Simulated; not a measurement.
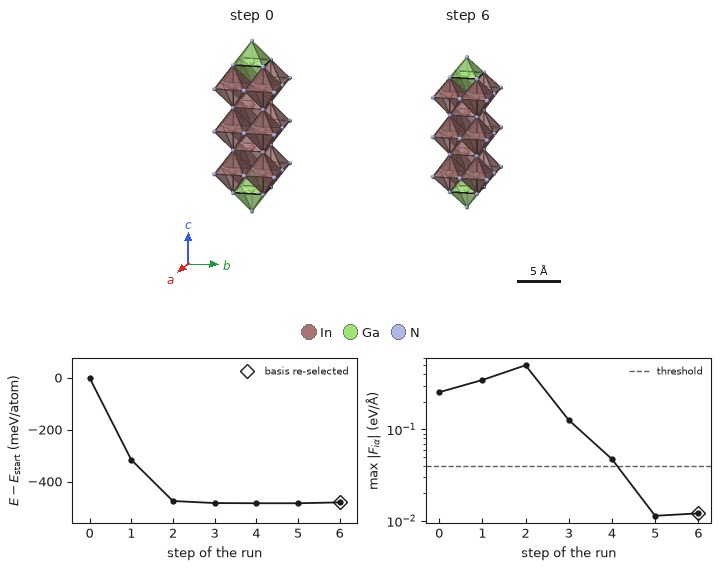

First and last geometry of a relaxation of solid In5GaN6 (a generated structure, set up in P4/mmm) (coarse preliminary run), with the history of the run. Style: polyhedral. Shown: the cell of the calculation, slightly off an axis.

The calculation used DFT PBE, scalar-relativistic, plane waves, PAW. (plane-wave cutoff 420 eV; k-point mesh 6 × 6 × 1; occupations gaussian; smearing width 0.1 eV; no spin polarisation; cell and atoms relaxed; force threshold 0.04 eV/Å; at most 70 steps)

Q: Did the run converge, and what did it change?

A: It converged. Over 5 accepted moves (6 points after the start) the energy falls by 480 meV per atom. Largest force component: 0.26 eV/Å at the start, 0.012 eV/Å at the end. The pressure goes from −22.89 to −0.34 GPa. At 1 point the geometry stayed and the basis and grid were re-selected for the new cell (energy shift of 3.4 meV per atom at most each time). The largest moves relative to the cell, 0.17 Å, are those of N atoms. By element the largest moves are N 0.17 Å, In 0.12 Å. Ga stays in place. Cell: a = b 3.659 → 3.298 Å (−9.9 %), c 15.523 → 13.925 Å (−10.3 %). Volume −27.1 %. Among the contacts that change: Ga–N 2.587 → 2.147 Å, In–N 2.587 → 2.205 Å, Ga–N 2.587 → 2.332 Å, In–N 2.587 → 2.332 Å. Bond angles that change, for instance: In–N–In 180.0° → 177.1°, N–In–N 180.0° → 177.1°. The space group stays P4/mmm (No. 123).

| step | E − E(0), meV/atom | largest force component, eV/Å | pressure, GPa | volume, Å³/atom | note |
| --- | --- | --- | --- | --- | --- |
| 0 | 0.00 | 0.2552 | -22.89 | 17.316 |  |
| 1 | -315.82 | 0.3469 | -17.33 | 14.926 |  |
| 2 | -474.79 | 0.5028 | -1.72 | 12.758 |  |
| 3 | -482.82 | 0.1268 | 1.96 | 12.468 |  |
| 4 | -483.52 | 0.0475 | -0.13 | 12.630 |  |
| 5 | -483.58 | 0.0114 | -0.01 | 12.621 |  |
| 6 | -480.18 | 0.0121 | -0.34 | 12.621 | same geometry, new basis |

Run time: the PBE cell relaxation behind this (12 atoms in its input) needed 1.8 min (wall time) on one thread of Intel Xeon at 2.5 GHz (Skylake/Cascade Lake), with a peak memory of 0.54 GiB. The command was `dft run input.yaml --threads 1 --pin off --max-ram 2560MiB --backend cpu --events-out ev --progress --plain --runs-dir out`. The host was shared, so the time is rough. The program was a development build.
